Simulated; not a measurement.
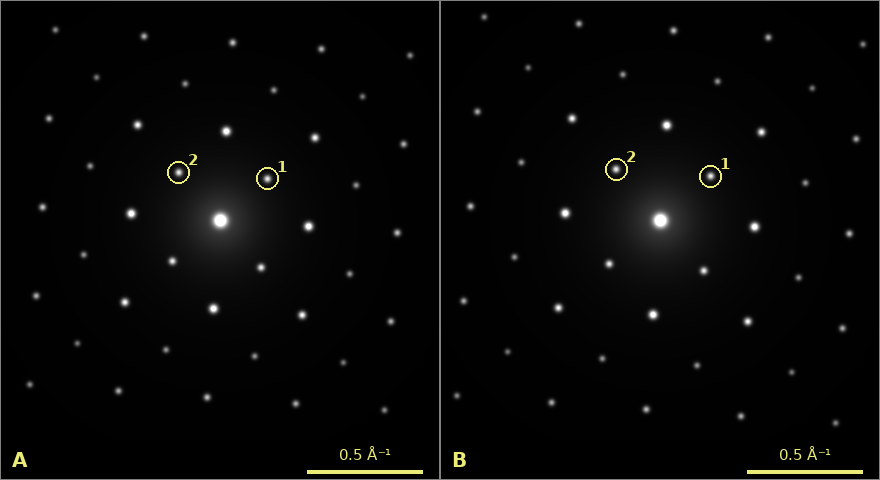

Kinematic electron diffraction patterns (300 kV, B = 0.5 Å², same scale) along [001] of the run's own cell, for the start and the end of one relaxation of LaP with the program, DFT PBEsol, scalar-relativistic, plane waves, PAW. k mesh 6×6×6. The start is a generated model structure, and the relaxation ends in the nearest stationary point of its symmetry, not necessarily the ground state. Spot 1 is -1 -1 0 and spot 2 is 1 -1 0 in both.

Start structure:

```
CELL_PARAMETERS angstrom
4.83022 0.00000 0.00000
0.00000 4.83022 0.00000
0.00000 0.00000 6.08648
ATOMIC_POSITIONS crystal
La 0.50000 0.00000 0.23680
La 0.00000 0.50000 0.76320
P 0.00000 0.00000 0.00000
P 0.50000 0.50000 0.00000
```

> Which pattern belongs to the start structure, and which to the relaxed one?

B is the start: its cell gives d(1) = 3.415 Å, d(2) = 3.415 Å and an angle of 90.0°. A is the relaxed structure, with d(1) = 3.648 Å (+6.8 %), d(2) = 3.648 Å (+6.8 %) and 90.0°.

> What did the relaxation do to the structure and the energy?

The volume changed by -32.9 % to 23.82 Å³ an atom; with the mean shift removed, the atoms moved by up to 0.47 Å relative to the cell; the space group stayed P4/nmm (No. 129); the free energy fell by 680 meV an atom. Relaxed cell: a = 5.159 Å, b = 5.159 Å, c = 3.580 Å, α = 90.00°, β = 90.00°, γ = 90.00°.

Run time: the PBEsol cell relaxation behind this (4 atoms in its input) needed 52 s of wall time on 4 threads (processor not recorded). Command: `dft run input.yaml --threads 4 --pin off --max-ram 4096MiB --backend cpu --events-out ev --progress --plain --runs-dir out`. The program was a development build.
